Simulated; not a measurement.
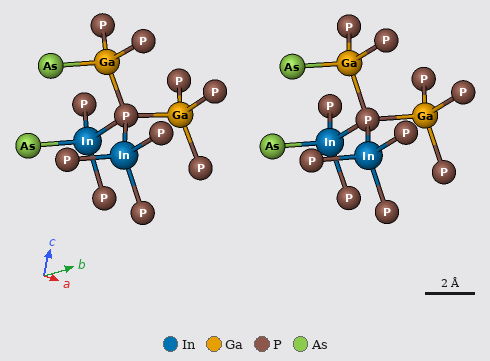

Two geometries of crystalline In₅₂Ga₁₂P₅₂As₁₂ (a generated structure, set up in P1), drawn at one scale. One is the start of a relaxation, the other its converged end. Style: ball-and-stick. Shown: the atoms within 4.2 Å of the atom that moves most (axes of the cell of the calculation (origin shifted)), slightly off an axis.

Theory: DFT, PBEsol, PAW, plane waves. Set-up: plane-wave cutoff 420 eV; k-point mesh 1 × 1 × 1; mesh shifted by (0.5, 0.5, 0.5); no spin polarisation; cell relaxed at fixed shape; force threshold 0.03 eV/Å; at most 80 steps.

Q: Which geometry has the lower energy?

A: The left one is the relaxed one. The atom that moves furthest relative to the cell is a P atom (0.23 Å roughly along [−1 2 2]). Largest moves by element: P 0.23 Å, As 0.19 Å, In 0.13 Å, Ga 0.13 Å. Cell: a = b = c 16.508 → 16.500 Å (0.0 %). Volume −0.1 %. Among the contacts that change: Ga–P 2.536 → 2.385 Å, Ga–P 2.530 → 2.404 Å, Ga–P 2.509 → 2.390 Å, Ga–P 2.542 → 2.431 Å. Bond angles that change, for instance: In–P–In 110.5° → 103.9°, P–Ga–P 108.5° → 113.9°, P–In–P 107.5° → 112.2°. The space group stays P1 (No. 1). The energy falls by 36.5 meV per atom in 5 geometry steps. The largest force component goes from 1.8 to 0.014 eV/Å. Pressure: 0.60 GPa at the start and 0.00 GPa at the end. Cost: 20 s on 1 × NVIDIA GB300 Max-Q with 8 threads of Arm Neoverse-V2, peak memory 3.1 GiB.
